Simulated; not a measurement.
AlAs: band-structure calculation

AlAs (8 atoms in the cell), computed with DFT PBEsol, scalar-relativistic, plane waves, PAW, no spin polarisation.

The structure was made by a generator, so it may or may not be a known phase. Figures and captions count atoms from 1; the log counts them from 0 in places.

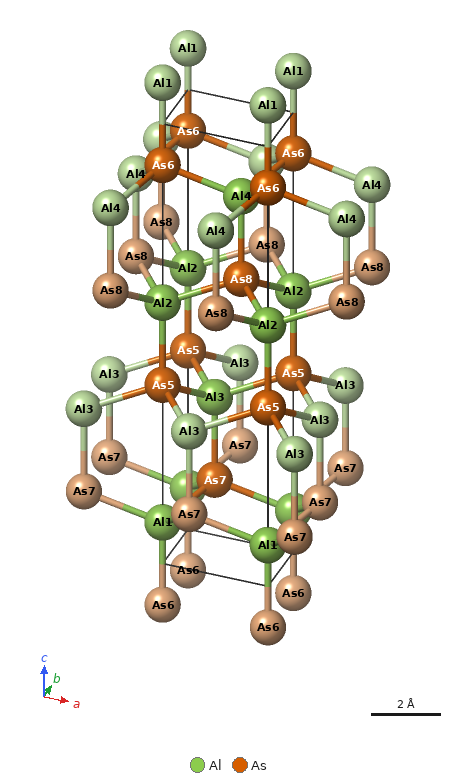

Fig. 1: The structure (ball-and-stick view of the cell of the calculation, seen slightly off an axis; neighbours outside the cell are drawn fainter; atoms are numbered from 1 in the order of the input). Near neighbours in the crystal (not all of them lie inside the picture): Al has 4 As at 2.48 to 2.49 Å; As has 4 Al at 2.48 to 2.49 Å.

Results in brief

| quantity | value |
| --- | --- |
| outcome | converged |
| space group (tolerance 0.01 Å) | P6₃mc (186) |
| electrons treated | 72 |
| free energy | −21353.7289 eV |
| Fermi energy | 6.718 eV |
| gap on the k-point mesh | 1.56 eV |
| gap on the band path | 1.55 eV |
| pressure | −1.93 GPa |
| largest force (length of the vector) | 0.004 eV/Å |
| hardware | 4 threads of Arm Neoverse V1, 24 GiB of memory available, shared host |
| wall time | 64 s (CPU time 4.3 min) |
| peak memory | 1.1 GiB |

Input
```yaml
crystal:
  lattice:
    - [4.0456771323, 2.89e-08, 0.0]
    - [-2.0228385911, 3.5036591576, 0.0]
    - [0.0, 0.0, 13.2561922]
  atoms:
    - { symbol: Al, position: [0.0, 0.0, 0.093654] }
    - { symbol: Al, position: [0.0, 0.0, 0.593654] }
    - { symbol: Al, position: [0.3333333333, 0.6666666667, 0.343728] }
    - { symbol: Al, position: [0.6666666667, 0.3333333333, 0.843728] }
    - { symbol: As, position: [0.0, 0.0, 0.406631] }
    - { symbol: As, position: [0.0, 0.0, 0.906631] }
    - { symbol: As, position: [0.3333333333, 0.6666666667, 0.155987] }
    - { symbol: As, position: [0.6666666667, 0.3333333333, 0.655987] }
basis:
  ecutwfc: 420
kpoints:
  mp_grid: { grid: [12, 12, 2] }
  band_path:
    path:
      - [[0.0, 0.0, 0.0], [0.5, 0.0, 0.0], [0.33333333, 0.33333333, 0.0], [0.0, 0.0, 0.0], [0.0, 0.0, 0.5], [0.5, 0.0, 0.5], [0.33333333, 0.33333333, 0.5], [0.0, 0.0, 0.5]]
      - [[0.5, 0.0, 0.5], [0.5, 0.0, 0.0]]
      - [[0.33333333, 0.33333333, 0.5], [0.33333333, 0.33333333, 0.0]]
    npoints: 14
hamiltonian:
  xc: pbesol
scf:
  occupations: { method: gaussian, width: 0.02 }
  n_extra_bands: 20
output:
  forces: true
  stress: true
  eigenvalues: true
  populations: true
  dos: { projected: true, de: 0.02, nscf_kmesh: { grid: [18, 18, 3] } }
  bader: true
  write_density: true
  write_potential: true
  elf: true
  volumetric_format: npy
```

Run as:
```bash
dft run input.yaml --threads 4 --pin off --max-ram 8192MiB --backend cpu --events-out ev --progress --plain --runs-dir out
```

Output
```
scf.n_extra_bands = 20 over 36 filled bands (N_el = 72.0): the run solves 56 bands
Engine: dft, aarch64-unknown-linux-gnu
Pseudopotentials: kind: paw
Pseudopotential: Al, paw, valence charge 3, recommended cutoff 420 eV (normal), Al.paw
Pseudopotential: As, paw, valence charge 15, recommended cutoff 420 eV (normal), As.paw
Functional definition: PBEsol
  exchange = pbesol_x
  correlation = pbesol_c
Crystal: 8 atoms, lattice volume = 187.902 Å³
Basis set: ecut = 420 eV, 3657 PW (Γ), exchange–correlation on 60×60×180 points (8 copies of the dense FFT grid, shifted against one another)
Bands: 56, of which v1, the nominal top of the filled ones, is band 36 counted from 1 (35 counted from 0)
Symmetry: 12 space group operations
Space group: P63mc (ITA 186), of the structure as read, at distance tolerance 5.7e-5 Å
k-points: 38 of 288
Non-local potential: Al, projectors of the file, l = 0: 2, l = 1: 2, l = 2: 1
Non-local potential: As, projectors of the file, l = 0: 2, l = 1: 2, l = 2: 3, l = 3: 1
PAW form: soft (Blöchl's): semilocal exchange-correlation on the pseudo side does not see the compensation charge
PAW frozen core: Al, regenerated for the run's functional, and the local potential with it (the file was generated under x = pbe(κ = 0.804, μ = 0.2195149727645171), c = pbe(β = 0.06672455060314922))
PAW frozen core: As, regenerated for the run's functional, and the local potential with it (the file was generated under x = pbe(κ = 0.804, μ = 0.2195149727645171), c = pbe(β = 0.06672455060314922))
PAW one-centre angular grid: Al, 110 points (default); XC on 64 Gauss nodes
PAW one-centre angular grid: As, 590 points (default); XC on 64 Gauss nodes
Initial density: superposition of atomic densities (neutral atoms: chi_scale 0, normalization atom), corrected by the library's trained network
Initial wavefunctions: pseudopotential atomic-orbital guess
Functional: x = pbesol(κ = 0.804, μ = 0.12345679012345678), c = pbesol(β = 0.046)
SCF iter   1: F=—  HF=-21353.736368 eV  |F-HF|=—  |Δ(HF+E_count)|=         —  Δρ=2.73e-3  dr2=2.56e-2  ethr=1.77e-3  ⟨swp⟩=6.1  Hψ=9112  notcnv=0  defer=198
preconditioner: auto → Resta (q_TF=auto, 2.325 Å⁻¹)  ε∞=3.2  [insulator: Δε(μ)=1.523 eV  Ē_g=10.397 eV  σ=0.020 eV  W_gap=1.00  n_scr=50 (ndim 8)  ℏωp=15.3 eV  f_vac=0.015  D(μ)=0.00/eV (n_scr^D=0)  ε∞_Penn≈3.2]
SCF iter   2: F=—  HF=-21353.729698 eV  |F-HF|=—  |Δ(HF+E_count)|=   6.67e-3  Δρ=1.52e-3  dr2=7.31e-3  ethr=3.55e-5  ⟨swp⟩=2.2  Hψ=2960  notcnv=0  defer=544
SCF iter   3: F=—  HF=-21353.728745 eV  |F-HF|=—  |Δ(HF+E_count)|=   9.52e-4  Δρ=3.91e-4  dr2=5.57e-4  ethr=1.02e-5  ⟨swp⟩=2.4  Hψ=2137  notcnv=0  defer=544
SCF iter   4: F=—  HF=-21353.728793 eV  |F-HF|=—  |Δ(HF+E_count)|=   4.77e-5  Δρ=1.22e-4  dr2=2.95e-5  ethr=7.73e-7  ⟨swp⟩=2.0  Hψ=2952  notcnv=0  defer=544
SCF iter   5: F=—  HF=-21353.728860 eV  |F-HF|=—  |Δ(HF+E_count)|=   6.67e-5  Δρ=3.03e-5  dr2=2.05e-6  ethr=4.09e-8  ⟨swp⟩=2.0  Hψ=2952  notcnv=0  defer=544
SCF iter   6: F=—  HF=-21353.728861 eV  |F-HF|=—  |Δ(HF+E_count)|=   1.06e-6  Δρ=8.19e-6  dr2=1.40e-7  ethr=2.85e-9  ⟨swp⟩=2.0  Hψ=2952  notcnv=0  defer=544
SCF iter   7: F=-21353.728861 eV  HF=-21353.728861 eV  |F-HF|=7.74e-9  |Δ(HF+E_count)|=   1.89e-7  Δρ=3.21e-6  dr2=2.47e-8  ethr=1.39e-10  ⟨swp⟩=14.6  Hψ=15214  notcnv=0
SCF 1 converged in 7 iterations: F = -21353.728861 eV  dr2 = 2.47e-8
  greatest PAW one-centre occupation: 0.999 electrons in one spin orbital (limit 2), on the As atom at site 6 (counted from 0), in its partial waves of l = 2
```

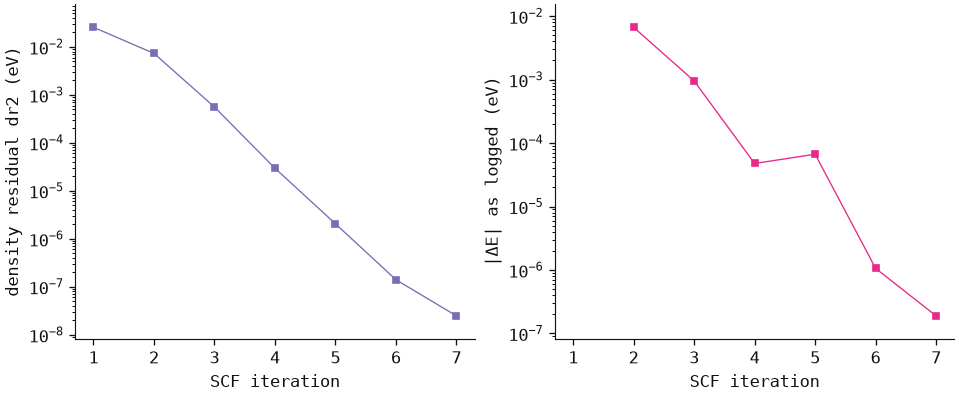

Fig. 2: Convergence of the self-consistent field: density residual dr2 and size of the energy change against the SCF iteration. The residual falls at every step.

```
NSCF: frozen V_eff on 129 k-points
NSCF: frozen V_eff on 74 k-points
SCF converged after 7 iterations
Free energy (F): -21353.728861 eV
Harris-Foulkes:  -21353.728861 eV  (|F-HF|=7.74e-9)
Internal energy: -21353.728861 eV  (E = F + TS)
E sigma→0 (E₀):  -21353.728861 eV
Fermi energy:    6.717915 eV
--- Per-component energies (eV) ---
  E_band       = -1098.844019
  E_kinetic    = 502.900215
  E_local      = -8575.929957  (includes V_loc(G=0)·N_el)
  E_nonlocal   = -2631.008717
  E_hartree    = 4564.931559
  E_xc         = -470.194765
  E_vxc        = -431.116405  (∫ρ·V_xc dr)
  E_paw        = -8992.852886  (= ΣΔE_a)
  E_vpaw       = 906.450208  (= ΣTr[D̂ρ^β])
  E_aug_tail   = 0.000023  (compensation charges beyond the density's cutoff)
  E_ewald      = -5755.516605
  E_core_change = 3.942271  (= ΣΔE_core)
  E_smearing   = -0.000000  (= −TS)
  E_closure    = 0.000000  (closes the sum)
  Σ components = -21353.728861   (vs F -21353.728861, Δ=0.00e0)
--- Forces (eV/Å), atoms counted from 1 ---
  atom   1  Al    -0.00000000    -0.00000000     0.00379359
  atom   2  Al     0.00000000     0.00000000     0.00379359
  atom   3  Al     0.00000000     0.00000000     0.00245856
  atom   4  Al    -0.00000000    -0.00000000     0.00245856
  atom   5  As    -0.00000000    -0.00000000    -0.00206843
  atom   6  As     0.00000000     0.00000000    -0.00206843
  atom   7  As     0.00000000     0.00000000    -0.00418793
  atom   8  As    -0.00000000    -0.00000000    -0.00418793
  max |Σ_I F_I| component: 8.42e-6 eV/Å
--- Stress (GPa, compression-positive) ---
       -1.922862      -0.000000      -0.000000
       -0.000000      -1.922862      -0.000000
       -0.000000      -0.000000      -1.933270
  P = ⅓ Tr σ = -1.9263 GPa (-19.263 kbar)
--- Band table (eV; the first three rows and the last of 38) ---
  k-point 0: bands = ["-28.5201", "-28.5201", "-28.5184", "-28.5184", "-28.5184", "-28.5184", "-28.5105", "-28.5105", "-28.5096", "-28.5096", "-28.5095", "-28.5095", "-28.5091", "-28.5091", "-28.5091", "-28.5091", "-28.4999", "-28.4999", "-28.4999", "-28.4999", "-5.8064", "-5.2586", "-5.2542", "-4.4660", "0.4498", "2.5231", "2.5493", "5.0687", "5.0687", "5.4118", "5.4118", "5.4868", "5.4868", "5.8791", "5.9398", "5.9398", "7.6392", "7.7276", "8.1870", "8.5018", "10.0053", "10.0053", "10.1980", "10.2839", "10.2839", "10.9247", "10.9247", "10.9728", "10.9728", "11.9040", "12.0793", "13.6233", "13.6233", "13.9735", "14.0862", "14.0862"]
  k-point 1: bands = ["-28.5201", "-28.5201", "-28.5184", "-28.5184", "-28.5184", "-28.5184", "-28.5105", "-28.5105", "-28.5095", "-28.5095", "-28.5095", "-28.5095", "-28.5091", "-28.5091", "-28.5091", "-28.5091", "-28.4999", "-28.4999", "-28.4999", "-28.4999", "-5.6603", "-5.6603", "-4.7389", "-4.7389", "1.0530", "1.0530", "4.4342", "4.4342", "5.1712", "5.1712", "5.1712", "5.1712", "5.7806", "5.7806", "5.7806", "5.7806", "7.8825", "7.8825", "8.5553", "8.5553", "10.1728", "10.1728", "10.1728", "10.1728", "10.3995", "10.3995", "10.8884", "10.8884", "10.8884", "10.8884", "13.4876", "13.4876", "14.0743", "14.0743", "14.0743", "14.0743"]
  k-point 2: bands = ["-28.5200", "-28.5200", "-28.5184", "-28.5184", "-28.5184", "-28.5184", "-28.5105", "-28.5105", "-28.5096", "-28.5095", "-28.5095", "-28.5095", "-28.5092", "-28.5091", "-28.5091", "-28.5090", "-28.4999", "-28.4999", "-28.4999", "-28.4999", "-5.7480", "-5.2056", "-5.2011", "-4.4247", "0.5014", "2.5014", "2.5289", "4.5316", "4.9335", "4.9715", "5.0492", "5.3203", "5.3229", "5.3756", "5.8160", "5.8872", "8.1860", "8.2166", "8.6362", "8.9411", "9.8933", "10.1071", "10.1338", "10.2648", "10.5373", "10.6296", "10.9019", "11.0215", "11.3333", "11.7348", "12.1463", "12.9986", "13.2890", "14.2022", "14.2535", "14.3902"]
  k-point 37: bands = ["-28.5193", "-28.5193", "-28.5183", "-28.5183", "-28.5180", "-28.5180", "-28.5098", "-28.5098", "-28.5093", "-28.5093", "-28.5093", "-28.5093", "-28.5091", "-28.5091", "-28.5087", "-28.5087", "-28.4998", "-28.4998", "-28.4998", "-28.4998", "-4.0800", "-4.0800", "-4.0674", "-4.0674", "0.9074", "0.9074", "0.9262", "0.9262", "2.3912", "2.3912", "2.8857", "2.8857", "4.0346", "4.0346", "4.2987", "4.2987", "8.3095", "8.3095", "9.7658", "9.7658", "10.9036", "10.9036", "11.4021", "11.4021", "12.4152", "12.4152", "12.4597", "12.4597", "13.0140", "13.0140", "13.5838", "13.5838", "13.7945", "13.7945", "14.0865", "14.0865"]
--- Löwdin populations: 8 sites ---
  site symbol       q [e]
     0     Al      2.6070
     1     Al      2.6070
     2     Al      2.6088
     3     Al      2.6088
     4     As     15.3388
     5     As     15.3388
     6     As     15.3460
     7     As     15.3460
  spilling = 0.002765 (of n_electrons = 72.000000)
--- Bader charges: 8 sites ---
  site symbol  charge [e]  shift [e]
     0     Al      1.9346     0.0016
     1     Al      1.9346     0.0016
     2     Al      1.9274     0.0015
     3     Al      1.9274     0.0015
     4     As     -1.9325     0.0015
     5     As     -1.9325     0.0015
     6     As     -1.9294     0.0016
     7     As     -1.9295     0.0016
  estimated error of the sums over rays = 3.8e-4 e
```

File bader_charges.tsv
```
# site	symbol	x_ang	y_ang	z_ang	partial_charge_e	electrons	volume_ang3	relative_density_drop	shared_charge_e	partial_wave_shift_e
# quadrature_error_electrons = 3.8e-4
0	Al	0.0000	0.0000	1.2415	1.93455	11.06545	8.55	-	1.93455	0.00158
1	Al	0.0000	0.0000	7.8696	1.93456	11.06544	8.55	-	1.93456	0.00158
2	Al	0.0000	2.3358	4.5565	1.92744	11.07256	8.75	-	1.92744	0.00149
3	Al	2.0228	1.1679	11.1846	1.92744	11.07256	8.75	-	1.92744	0.00149
4	As	0.0000	0.0000	5.3904	-1.93253	34.93253	38.22	-	-1.93253	0.00150
5	As	0.0000	0.0000	12.0185	-1.93253	34.93253	38.22	-	-1.93253	0.00150
6	As	0.0000	2.3358	2.0678	-1.92945	34.92945	38.43	-	-1.92945	0.00157
7	As	2.0228	1.1679	8.6959	-1.92946	34.92946	38.43	-	-1.92946	0.00157
```

File populations.tsv
```
# site	symbol	l	j	q
# orbitals = lowdin
# n_electrons = 72.000000
# spilling = 0.002765
0	Al	0_3S	-	0.895499
0	Al	1_3P	-	1.711481
1	Al	0_3S	-	0.895499
1	Al	1_3P	-	1.711481
2	Al	0_3S	-	0.900979
2	Al	1_3P	-	1.707785
3	Al	0_3S	-	0.900979
3	Al	1_3P	-	1.707785
4	As	0_4S	-	1.475436
4	As	1_4P	-	3.866695
4	As	2_3D	-	9.996622
5	As	0_4S	-	1.475436
5	As	1_4P	-	3.866695
5	As	2_3D	-	9.996622
6	As	0_4S	-	1.477336
6	As	1_4P	-	3.872028
6	As	2_3D	-	9.996610
7	As	0_4S	-	1.477336
7	As	1_4P	-	3.872028
7	As	2_3D	-	9.996610
```

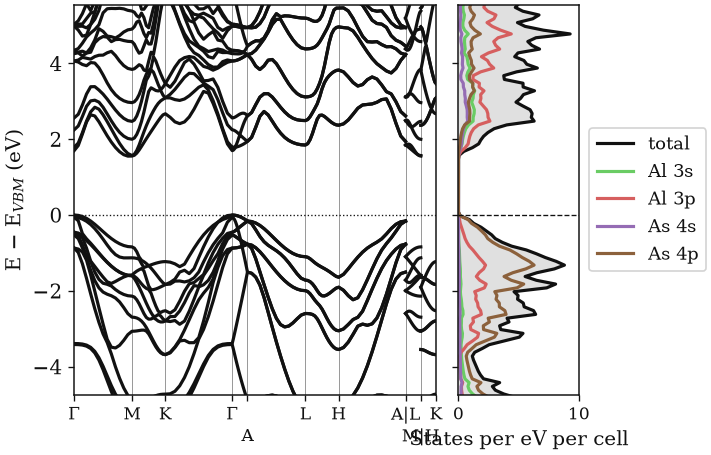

Fig. 3: Band structure along Γ–M–K–Γ–A–L–H–A|L–M|H–K and density of states (projected on Löwdin-orthogonalised atomic shells), with energies from the valence-band top. There is a gap of 1.55 eV on this path, indirect, from Γ to M.

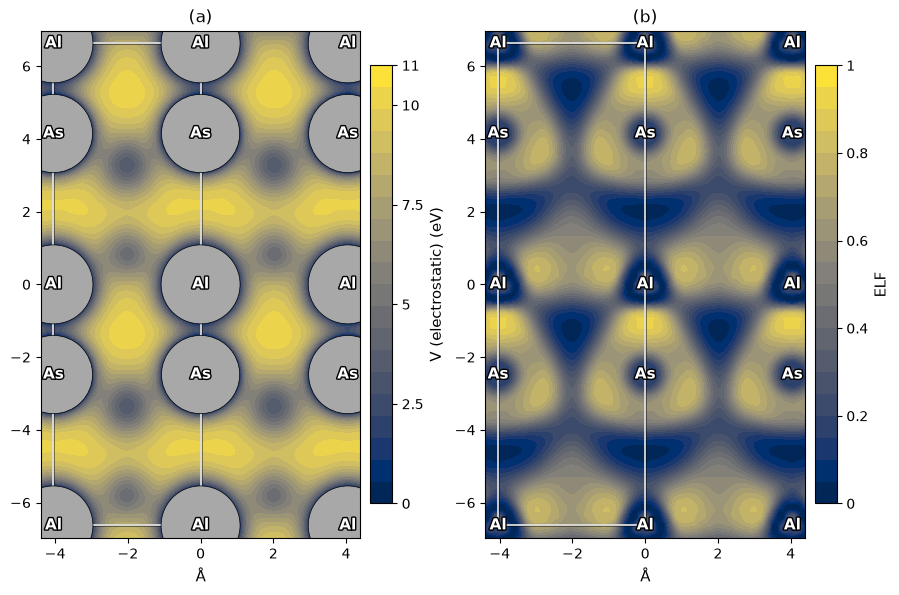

Fig. 4: (a) electrostatic potential energy of an electron; (b) electron localisation function on the (100) plane of the conventional cell. Grey discs, where drawn, cover atomic cores. The section cuts through Al and As sites. Al–As (2.48 Å): the ELF peaks at about 0.90 between the atoms, which marks localised, shared-pair bonding. Outside the cores the potential energy rises away from the atoms and is highest about 2.3 Å from the nearest atoms; outside the discs it spans about 10 eV, and its zero is arbitrary. In a PAW calculation such maps are meaningful between the atoms, not at the nuclei.

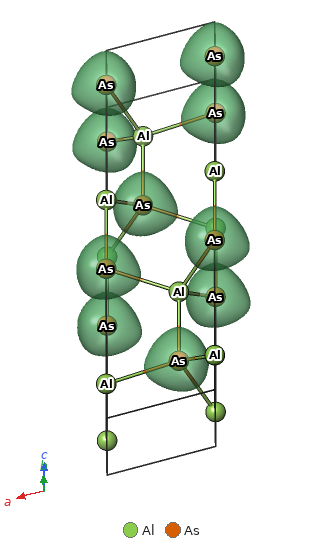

Fig. 5: Isosurface of the valence charge density (pseudo) at 0.5 e/Å³ (green), seen at an oblique angle. Sticks mark near contacts. The outline is the cell set on symmetry axes. At this value the density breaks into separate islands; it holds about 65 % of the electrons treated as valence. It is pinched off along the Al–As (2.48 Å) contacts. On the grid the lowest density along these lines, outside the cores, is 0.34 e/Å³ (Al–As, 2.48 Å).
